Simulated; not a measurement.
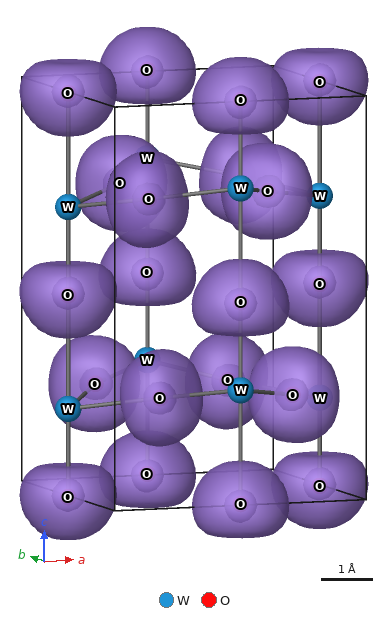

*WO₃. Isosurface of the electron localisation function at 0.65 (purple), seen slightly off an axis. Only the valence region is drawn (cores and ρ < 0.01 e/Å³ removed). Sticks mark near contacts.*

Space group P4/ncc.

Computed with an electronic-structure code, DFT, PBE, plane-wave PAW, default files, scalar-relativistic.

Core electrons are frozen (PAW), and the valence fields are smoothed inside the atomic spheres.

Describe the localisation domains.

Answer. The ELF exceeds this value in twelve regions wrapped around O (the valence shell of each), counted in one cell of 16 atoms. Regions shared between cells count once. Profiles from the grid: W–O (1.75 Å): the ELF peaks at about 0.75 in the valence shell of O, 0.5 Å from its nucleus, and drops to about 0.30 between the two atoms. W–O (1.91 Å): the ELF peaks at about 0.80 in the valence shell of O, 0.6 Å from its nucleus, and drops to about 0.25 between the two atoms.

Does the calculation make it a metal, or give it a gap?

Answer. It is gapped, with a Kohn–Sham gap of 1.0 eV at the computed k-points, an upper bound to the gap of this method.

Timing: the run behind this (16 atoms in its input) took 24 s of wall time on 4 threads of Intel Xeon Platinum 8259CL (Skylake/Cascade Lake), with a peak memory of 0.86 GiB. Launch command: `dft run input.yaml --threads 4 --pin off --max-ram 8192MiB --backend cpu --events-out ev --progress --plain --runs-dir out`. The host was shared, and the program was a development build.
